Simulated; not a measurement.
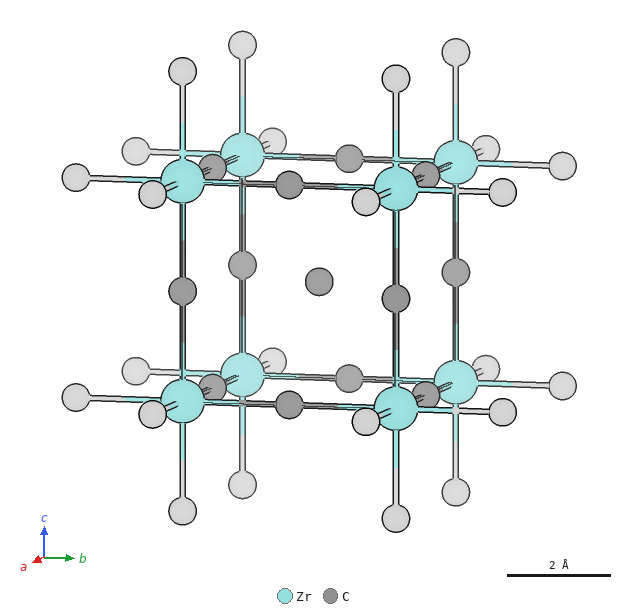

This ball-and-stick model is shown slightly off an axis. The parallelepiped is the conventional unit cell. Periodic images bonded to atoms of the box are shown as well, in fainter colours. Cell: a = 4.32 Å, b = 4.32 Å, c = 4.32 Å, α = 90.00°, β = 90.00°, γ = 90.00°.

It goes back to a structure type filled with these elements by a generator (whether the compound takes this form wasn't checked). Earlier steps of the study, as a rule a relaxation of our own, may have changed the cell and positions, so they can lie some per cent off the listed ones. A calculation with the program used it as input.

**In words:**

The stoichiometry is ZrC4. It is primitive cubic, space group Pm-3m (No. 221). Cell content 1 Zr, 4 C; Z = 1. About every Zr there are six C in an octahedral arrangement at about 2.2 Å. C takes two kinds of site: 3d with two Zr in a linear arrangement at about 2.2 Å; 1b with no bonds drawn. The bonds build a three-dimensional framework; some C atoms stand without bonds in the drawing.

Calculation details: unnamed code, DFT PBE, scalar-relativistic, plane waves, PAW; E_cut = 420 eV, k-point mesh 10×10×10, Gaussian smearing of 0.1 eV, no spin polarisation.

**Is it a metal or an insulator at this level of theory?**

No gap: in this calculation bands cross the Fermi level.

**What charge does Bader's analysis assign to each element?**

Zr +1.89 e; C -0.65 to +0.05 e.

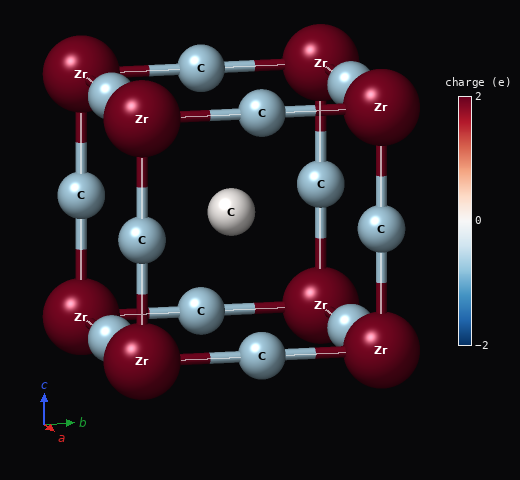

The atoms coloured by those charges. The run's cell of 5 atoms is drawn.

**Does the calculation find this structure at rest?**

Yes. All forces vanish to within 0.01 eV/Å. The pressure is 0.0 GPa, close to zero.

The PBE single point behind this (5 atoms in its input) took 50 s of wall time on one thread of Arm Neoverse V2, with a peak memory of 0.4 GiB. The command was `dft run input.yaml --threads 1 --pin off --max-ram 2560MiB --backend cpu --events-out ev --progress --plain --runs-dir out`. The host was shared, and the program was a development build.
